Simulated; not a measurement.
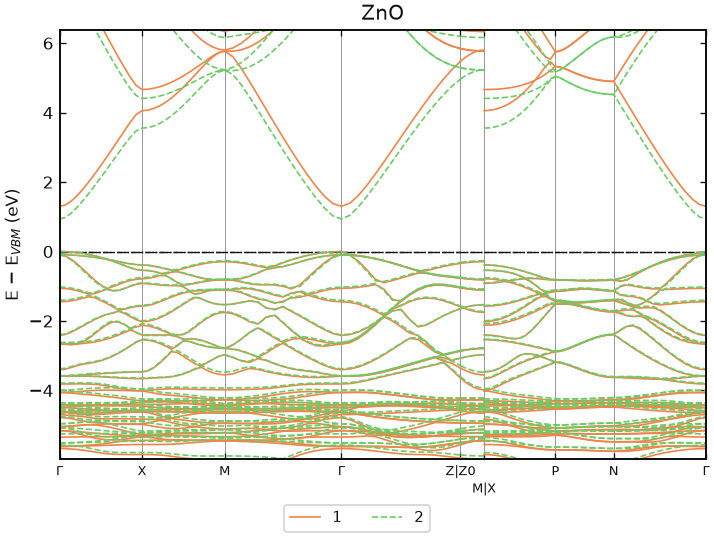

Band structures of ZnO, space group I4cm (No. 108), 8 atoms in the cell, by two methods on the same cell. Each is counted from its own valence-band top.

**Which curve is which? The methods: r2SCAN, PBE.**

1 is r2SCAN; 2 is PBE. r2SCAN gives a gap of 1.30 eV along the path and PBE gives a gap of 0.94 eV along the path.

Settings. r2SCAN: DFT r2SCAN, scalar-relativistic, plane waves, PAW, no spin polarisation, 8×8×8 k mesh, 500 eV cutoff. PBE: DFT PBE, scalar-relativistic, plane waves, PAW, no spin polarisation, 8×8×8 k mesh, 420 eV cutoff.

The structure is an invented one, so it need not be a known or stable phase.

Time and hardware: of two timed runs behind this (inputs of 8 atoms), the shorter took 68 s of wall time and the longer 93 s, on 4 threads of Arm Neoverse V2. The hosts were shared, and the program was a development build.
